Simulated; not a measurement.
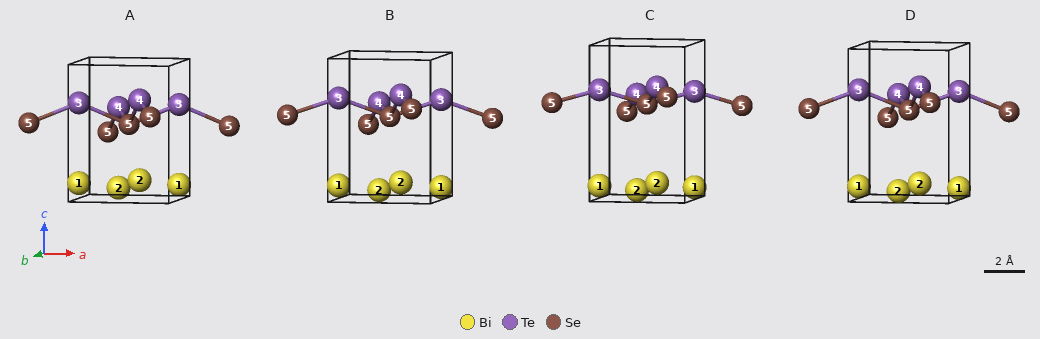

4 geometries from one relaxation of crystalline Bi2Te2Se (a generated structure, set up in P4mm) (coarse preliminary run), in shuffled order. The picture is a ball-and-stick view of the cell of the calculation, seen from a free direction.

Theory: DFT PBE, scalar-relativistic, plane waves, PAW. (plane-wave cutoff 420 eV; k-point mesh 4 × 4 × 2; occupations gaussian; smearing width 0.1 eV; no spin polarisation; cell and atoms relaxed; force threshold 0.04 eV/Å; at most 70 steps)

Put them in the order of the run, from the start to the converged end.

C, D, B, A. They are steps 0, 2, 4, 9, at +212 meV per atom, +16.0 meV per atom, +6.0 meV per atom relative to the last. The atom that moves furthest relative to the cell is Se5 (0.44 Å along −c). Largest moves by element: Se 0.44 Å, Bi 0.21 Å, Te 0.01 Å. The volume changes by −2.4 %, with a = b 4.913 → 5.175 Å (+5.3 %), c 7.909 → 6.957 Å (−12.0 %). Among the contacts that change: Te3–Se5 2.552 → 2.794 Å. Among the angles between lasting bonds that change: Se5–Te3–Se5 148.6° → 135.7°, Te3–Se5–Te3 148.6° → 135.7°, Te3–Se5–Te4 85.8° → 81.8°. The space group stays P4mm (No. 99). Over 8 accepted moves (9 points after the start) the energy falls by 212 meV per atom. The largest force component goes from 2.2 to 0.026 eV/Å. Pressure: 5.76 GPa at the start and 0.04 GPa at the end. At 1 point the geometry stayed and the basis and grid were re-selected for the new cell (energy shift of less than 0.05 meV per atom at most each time).

Limits of the set-up: the k-point mesh is coarse for a cell with partly filled bands; layers or molecules are held without a dispersion correction, so any spacing between them is unreliable.

The PBE cell relaxation behind this (5 atoms in its input) took 1.7 min of wall time on one thread of Arm Neoverse V1, with a peak memory of 0.44 GiB. Launch command: `dft run input.yaml --threads 1 --pin off --max-ram 2560MiB --backend cpu --events-out ev --progress --plain --runs-dir out`. The host was shared with other jobs. The program was a development build.
